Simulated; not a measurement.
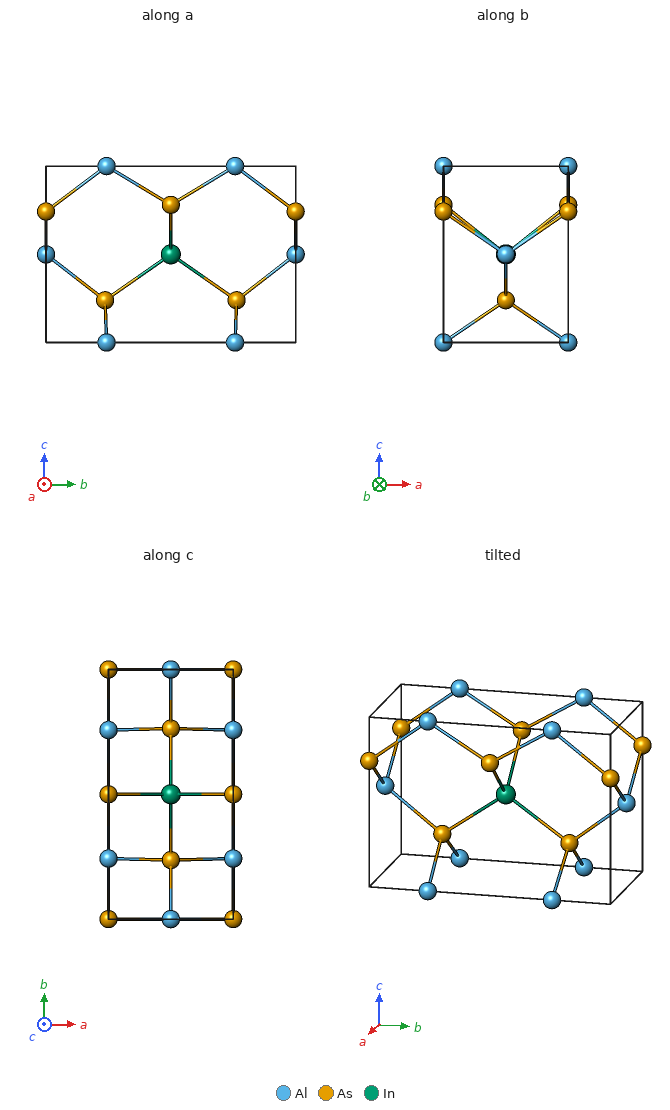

The figure gives a ball-and-stick picture of the atoms, viewed along the a axis, along the b axis, along the c axis and slightly off an axis. The conventional unit cell is outlined; an atom on or near a face, edge or corner is repeated at each equivalent position.

Lattice parameters: a = 4.0853 Å, b = 8.1775 Å, c = 5.7787 Å, α = 90.000°, β = 90.000°, γ = 90.000°.

Transcribe the picture into a CIF with its space group and independent sites, with free fractional coordinates to two decimals.

Answer.
```cif
data_structure
_symmetry_space_group_name_H-M 'P m m 2'
_symmetry_Int_Tables_number 25
_cell_length_a 4.0853
_cell_length_b 8.1775
_cell_length_c 5.7787
_cell_angle_alpha 90.000
_cell_angle_beta 90.000
_cell_angle_gamma 90.000
_cell_volume 193.05
loop_
_atom_site_label
_atom_site_type_symbol
_atom_site_symmetry_multiplicity
_atom_site_Wyckoff_symbol
_atom_site_fract_x
_atom_site_fract_y
_atom_site_fract_z
_atom_site_occupancy
Al1 Al 2 g 0.00 0.76 0.00 1
As1 As 2 h 0.50 0.76 0.24 1
Al2 Al 1 c 0.50 0.00 0.50 1
As2 As 1 a 0.00 0.00 0.74 1
In1 In 1 d 0.50 0.50 0.50 1
As3 As 1 b 0.00 0.50 0.78 1
```

It goes back to a structure type filled with these elements by a generator (whether the compound takes this form wasn't checked). Earlier steps of the study may have refined or changed the cell and positions. It was the input of a calculation with the program.

Timing: the HSE06 single point behind this (8 atoms in its input) took 2.9 min (wall time) on 4 threads of Arm Neoverse V1, with a peak memory of 3.7 GiB. Launch command: `dft run input.yaml --threads 4 --pin off --max-ram 6451MiB --backend cpu --events-out ev --progress --plain --runs-dir out`. The host was shared with other jobs. The program was a development build.
